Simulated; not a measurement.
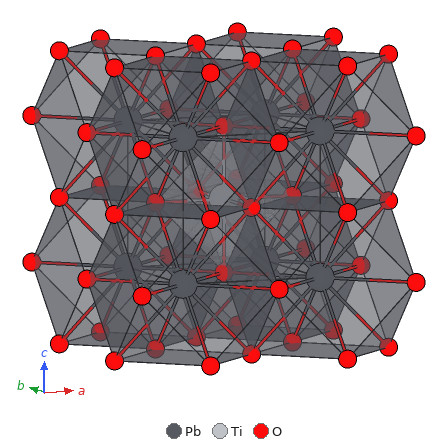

System: TiPbO₃, space group Pm-3m (No. 221) (cell built by us, not taken from a database). The picture shows the conventional cell.

Structure:
```
Pb Ti O
1.0
     3.93550    0.00000    0.00000
     0.00000    3.93550    0.00000
     0.00000    0.00000    3.93550
Pb Ti O
1 1 3
Cartesian
  0.0000 0.0000 0.0000
  1.9678 1.9678 1.9678
  1.9678 1.9678 0.0000
  1.9678 0.0000 1.9678
  0.0000 1.9678 1.9678
```

Method: infrared-active and silent optical phonons at the zone centre of an insulator with atoms at rest in the given cell, intensity summed over the level, zero macroscopic field, imaginary frequencies are negative; PAW. Level: r2SCAN, no spin polarisation.

- wave cutoff: 500 eV
- k mesh: 8×8×8
- occupations: fixed
- pressure: −0.1 GPa

Predict the infrared spectrum of the zone-centre phonons.

Three modes are imaginary, the softest at 172.1i cm⁻¹, so the structure is dynamically unstable. The strongest infrared line is at 484.9 cm⁻¹, followed by 101.9 (42 % of it).

```tsv
frequency (cm⁻¹)	degeneracy	infrared ((D/Å)²/amu)
-172.1	3	245
101.9	3	10.5
243.0	3	0
484.9	3	25.2
```

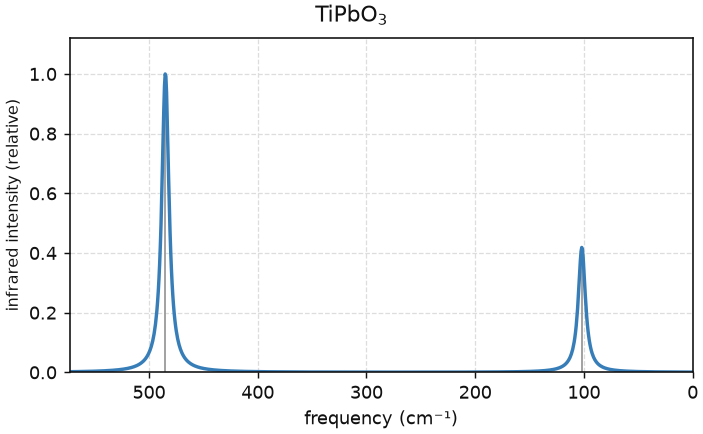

Lines are broadened by Lorentzians of 8 cm⁻¹ full width; the spectrum is scaled to its strongest line. These are zero-field (TO) frequencies; inactive modes don't show. Modes with imaginary frequency are left out of the spectrum.

Run time: the r2SCAN phonon run behind this took 5 min of wall time on 2 threads of Arm Neoverse V2, with a peak memory of 2.8 GiB. Command: `dft run input.yaml --threads 2 --pin off --max-ram 7168MiB --backend cpu --events-out ev --progress --plain --runs-dir out`. The host was shared, so the time is rough. The program was a development build.
